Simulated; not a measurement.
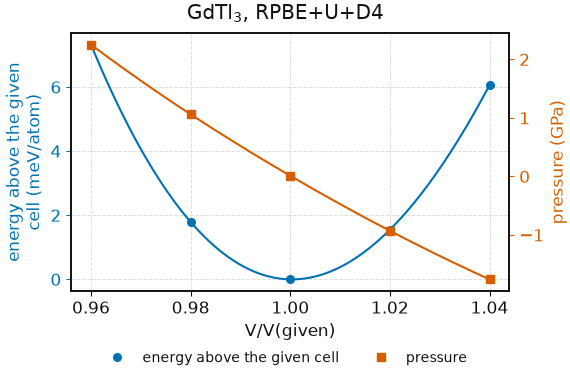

**Figure.** Energy above the given cell and pressure against V/V(given) for GdTl₃, space group Pm-3m (No. 221) (cell built by us, not taken from a database).

V(given) is 26.89 Å³/atom.

The energy above the given cell is 7.32 meV/atom at V/V(given) 0.96 and 6.06 meV/atom at 1.04; the lowest computed point is at V/V(given) 1.00 (0.00 meV/atom), and no other minimum shows. The pressure falls from 2.25 GPa at V/V(given) 0.96 to −1.76 GPa at 1.04, and changes sign near 1.00. The bulk modulus is 49.5 GPa. The bulk modulus pressure slope is 4.81. The gap on the k mesh is 0 eV.

How it was computed, with an electronic-structure code: plane-wave density functional theory, PAW datasets, Gaussian smearing 0.05 eV: equation of state, the given zero-pressure cell scaled in volume with shape and atoms relaxed (as far as symmetry leaves them free). Level: RPBE with D4, collinear spin, no spin-orbit coupling. Hubbard U_eff: Gd 6 eV. The state reached is ferromagnetic.

- exact exchange fraction: 0
- fraction rule: fixed
- exchange screening: 0 1/Å
- wave cutoff: 420 eV
- k mesh: 6×6×6

Cell as given: a = 4.756 Å, b = 4.756 Å, c = 4.756 Å, α = 90.00°, β = 90.00°, γ = 90.00°; 4 atoms.

Note: filled bands differ between k-points; no spin-orbit coupling, which matters for these elements; state of the open shells carried from another run.

One of the inputs:
```
crystal:
  lattice:
    - [4.7557313599, 0.0, 0.0]
    - [0.0, 4.7557313599, 0.0]
    - [0.0, 0.0, 4.7557313599]
  atoms:
    - { symbol: Gd, position: [0.0, 0.0, 0.0], spin: 7.9 }
    - { symbol: Tl, position: [0.0, 0.5, 0.5] }
    - { symbol: Tl, position: [0.5, 0.5, 0.0] }
    - { symbol: Tl, position: [0.5, 0.0, 0.5] }
basis:
  ecutwfc: 420
  ecutrho_ratio: 4
kpoints:
  mp_grid: { grid: [6, 6, 6] }
hamiltonian:
  xc: rpbe
  dispersion: d4
  hubbard:
    sites:
      - { species: Gd, l: f, u_eff: 6.0, starting_ns: start.occupation_matrices }
    ns_hold: { iters: 6 }
scf:
  occupations: { method: gaussian, width: 0.05 }
  lower_state_search: "off"
output:
  forces: true
  stress: true
  eigenvalues: true
  populations: true
  hubbard: { sites: [{ species: Gd, l: f }] }
magnetization:
  spin_polarized: true
```

Command:
```bash
dft run input.yaml --threads 4 --pin off --max-ram 6144MiB --backend cpu --events-out ev --progress --plain --runs-dir out
```

Time and hardware: 5 of the runs behind this (inputs of 4 atoms) took 9.7 to 11 s of wall time each (median 11 s), on 4 threads of AMD EPYC (Zen 3). The hosts were shared, and the program was a development build.
